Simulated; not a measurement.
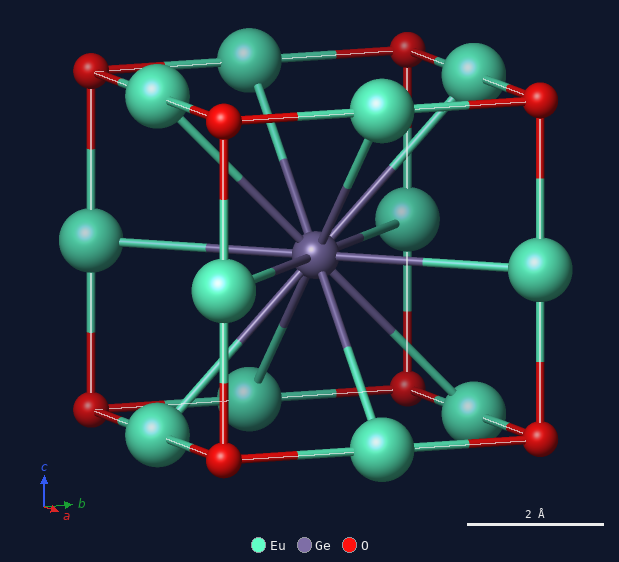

The figure gives a ball-and-stick picture of the atoms, viewed slightly off an axis. The conventional unit cell is outlined; an atom on or near a face, edge or corner is repeated at each equivalent position. Cell: a = 5.06 Å, b = 5.06 Å, c = 5.06 Å, α = 90.00°, β = 90.00°, γ = 90.00°.

The structure is a generated cell, made by putting these elements into a known structure type (the compound may or may not exist in this form); no relaxation was done. The program was used for an electronic-structure calculation on it.

Notes on the structure:

Answer. The formula is Eu3GeO. The structure has Pm-3m (No. 221) symmetry and a primitive cubic lattice. Prototype: cubic antiperovskite. Cell content 3 Eu, 1 Ge, 1 O; Z = 1. Each Eu has four Ge and two O in a distorted octahedral arrangement (about 3.6 Å to Ge, 2.5 Å to O). Ge sits among twelve Eu in a cuboctahedral arrangement at about 3.6 Å. Each O atom is coordinated by six Eu in an octahedral arrangement at about 2.5 Å. The bonds build a three-dimensional framework.

Method used: DFT, PAW plane waves, PBE, spin-orbit. It ran with 420 eV cutoff, k-points on a 5×5×5 grid, Fermi-Dirac smearing of 0.034 eV, spinor wavefunctions.

Which atoms carry magnetic moments in this run, and how do they order?

Answer. The state reached is ferromagnetic. Sizes: Eu 6.4 μB; net moment 20.9 μB in the run's cell of 5 atoms.

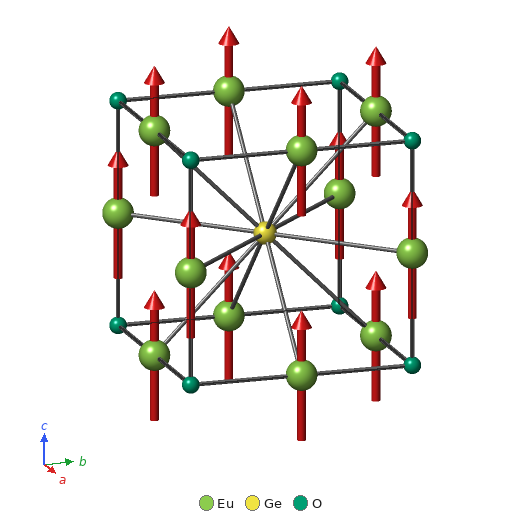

Site moments above 0.25 μB as arrows, small induced ones on non-metal atoms left out (red along the largest or up, blue against, purple across). The run's cell of 5 atoms is drawn.

Predict the gap.

Answer. A metal: bands cross the Fermi level.

What are the atomic charges by Bader's partition?

Answer. Eu +1.14 e; Ge -1.97 e; O -1.45 e.

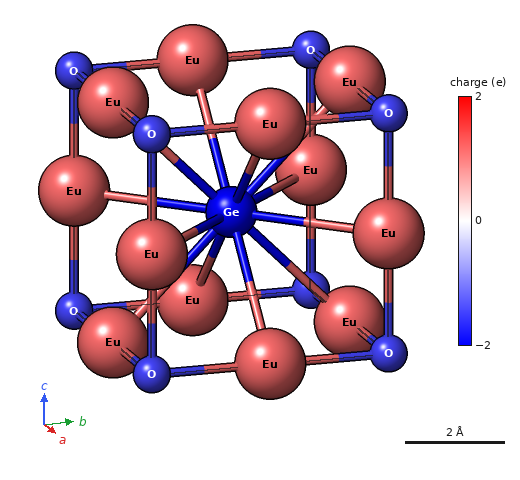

The atoms coloured by those charges. The run's cell of 5 atoms is drawn.

Do the forces and the stress vanish for this geometry?

Answer. No. All forces vanish to within 0.01 eV/Å. The pressure is -4.3 GPa, so the cell would contract.

The run behind this (5 atoms in its input) took 1.9 min (wall time) on 2 threads (processor not recorded). The program was a development build.
